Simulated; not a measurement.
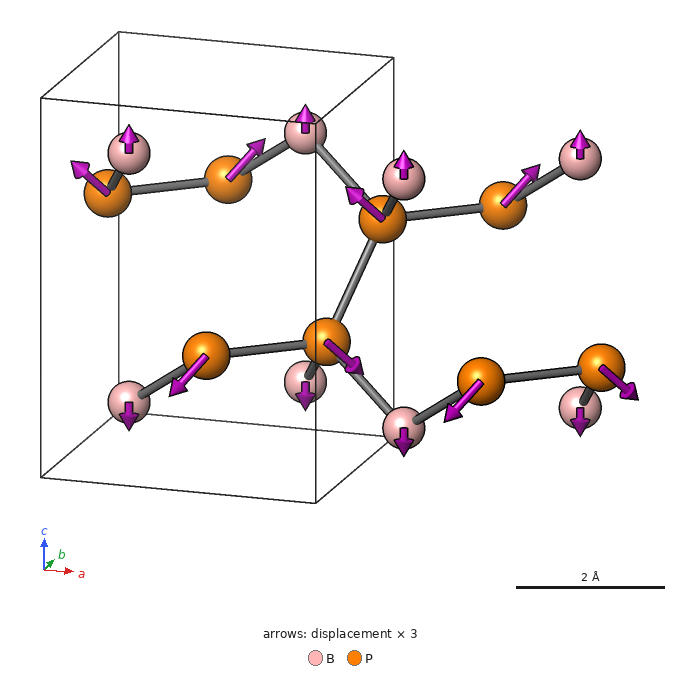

This is a relaxation of a crystal of BP (a generated structure, set up in Cmme) (coarse preliminary run). The starting structure is drawn; purple arrows show the displacements (the part carried along by the change of the cell is left out), magnified 3 times.

The picture is a ball-and-stick view of the cell of the calculation, repeated 2 × 1 × 1 with one cell outlined, seen slightly off an axis.

All numbers below come from DFT PBE, scalar-relativistic, plane waves, PAW. Set-up: plane-wave cutoff 420 eV; k-point mesh 4 × 4 × 4; occupations gaussian; smearing width 0.1 eV; no spin polarisation; cell and atoms relaxed; force threshold 0.04 eV/Å; at most 70 steps.

### What did the optimiser do to the structure, and how much energy did it gain?

The energy falls by 8.361 eV per cell of the calculation in 9 accepted moves (12 points after the start). Largest force component: 7.7 eV/Å at the start, 0.005 eV/Å at the end. Pressure: 61.95 GPa at the start and 0.00 GPa at the end. The line search rejected the trial step at point 6 of the run, counted from 0. The SCF was repeated twice at an unchanged geometry on a basis and grid sized afresh for the cell, which shifted the energy by 0.111 eV per cell of the calculation at most. The largest moves relative to the cell, 0.26 Å, are those of P atoms. Largest moves by element: P 0.26 Å, B 0.14 Å. The volume changes by +37.5 %, with a = b 4.031 → 4.608 Å (+14.3 %), c 5.304 → 5.544 Å (+4.5 %), γ 96.8° → 88.1°. Some distances before and after: P–P 1.824 → 2.639 Å, P–P 1.834 → 2.154 Å, B–B 1.824 → 1.629 Å, B–P 1.821 → 1.885 Å. Bond angles that change, for instance: P–P–P 117.7° → 108.2°, B–P–B 111.8° → 116.4°, B–P–P 110.0° → 114.5°. The space group stays Cmme (No. 67).

Limits of the set-up: the k-point mesh may be coarse for a cell with partly filled bands.

Run time: the PBE cell relaxation behind this (8 atoms in its input) needed 61 s of wall time on one thread of Arm Neoverse V1, with a peak memory of 0.37 GiB. Command: `dft run input.yaml --threads 1 --pin off --max-ram 2560MiB --backend cpu --events-out ev --progress --plain --runs-dir out`. The host was shared, and the program was a development build.
